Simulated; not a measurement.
**KF: density, localisation and related maps**

The calculation's input:

```
crystal:
  lattice:
    - [2.1457760133, 1.2388643589, 3.5045057935]
    - [-2.1457760133, 1.2388643589, 3.5045057935]
    - [0.0, -2.4777287178, 3.5045057935]
  atoms:
    - { symbol: K, position: [0.2493696479, 0.2493696479, 0.2493696479] }
    - { symbol: F, position: [-0.0006130279, -0.0006130279, -0.0006130279] }
basis:
  ecutwfc: 420
kpoints:
  mp_grid: { grid: [8, 8, 8] }
hamiltonian:
  xc: pbe
scf:
  occupations: { method: gaussian, width: 0.02 }
output:
  forces: true
  stress: true
  eigenvalues: true
  write_density: true
  write_potential: true
  elf: true
  volumetric_format: npy
relax:
  adjacent_minimum: "off"
  f_tol: 0.01
  max_steps: 30
  cell: { stress_tol: 0.1, fix: [volume] }
```

Command:

```sh
dft run input.yaml --threads 1 --pin off --max-ram 2048MiB --backend cpu --events-out ev --progress --plain --runs-dir out
```

Below, planes, directions and counts refer to the conventional cell (a = 6.07 Å, b = 6.07 Å, c = 6.07 Å, α = 89.99°, β = 89.99°, γ = 89.99°).

The fields are those of the relaxed geometry.

Space group F-43m; a structure generated by program, which may or may not match a known phase; changed on purpose from its base cell (volume × 1.06, shape and atoms relaxed).

The calculation used DFT PBE, scalar-relativistic, plane waves, PAW.

Core electrons are frozen (PAW), and the valence fields are smoothed inside the atomic spheres.

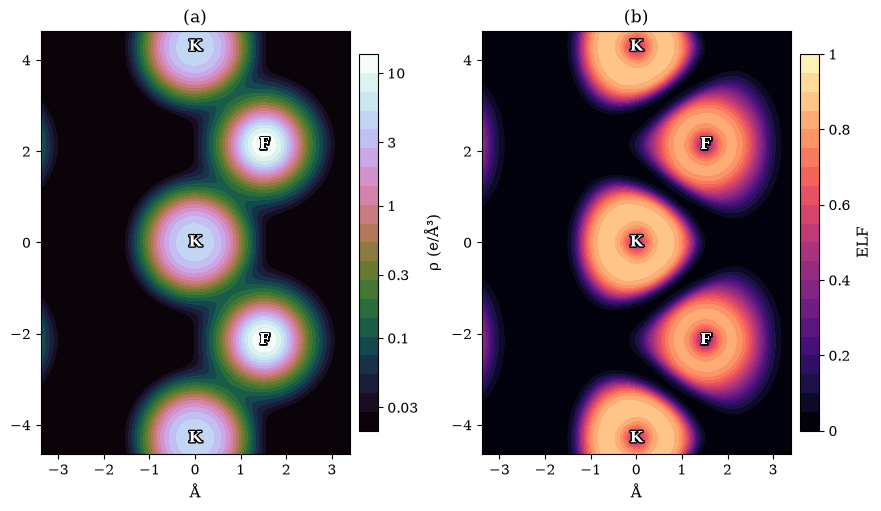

Figure 1. (a) valence charge density (pseudo); (b) electron localisation function on the (011) plane of the conventional cell.

Read the bonding off the picture.

Answer.
- The plane passes through K and F nuclei.
- K–F (2.63 Å): ρ at the midpoint is about 0.13 e/Å³; the ELF is about 0.05 at the midpoint; a largely ionic contact.
- The density dies away to nearly zero in the voids.
- The features right at K lie inside the PAW spheres, where the map follows smoothed inner orbitals and isn't to be read closely.

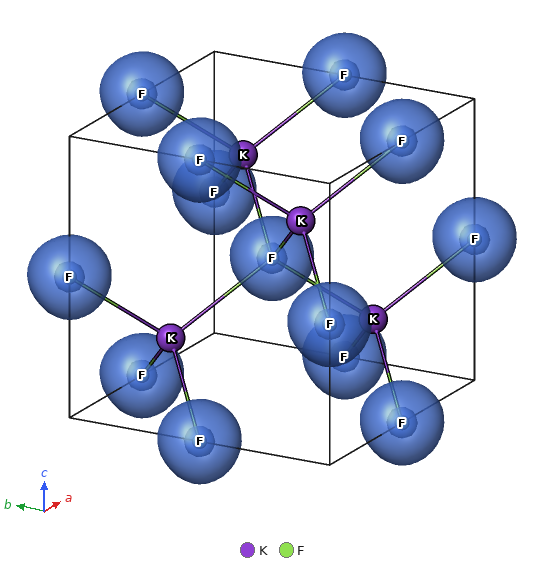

Figure 2. Isosurface of the ELF at 0.7 (blue), seen at an oblique angle. Core shells and regions of very low density are left out. Sticks mark near contacts.

Where are the electrons localised?

Answer. At this value the surface marks out four regions wrapped around F (the valence shell of each), counted in one cell of 8 atoms. Any copies at cell faces, edges or corners count once.

Metal or insulator at this level of theory?

Answer. It is gapped, with a Kohn–Sham gap of 4.9 eV on the k-point mesh (the band edges may lie off the mesh, which would make the gap smaller).

The PBE fixed-volume relaxation behind this (2 atoms in its input) took 11 s (wall time) on one thread of Arm Neoverse V1, with a peak memory of 0.35 GiB. The host was shared, and the program was a development build.
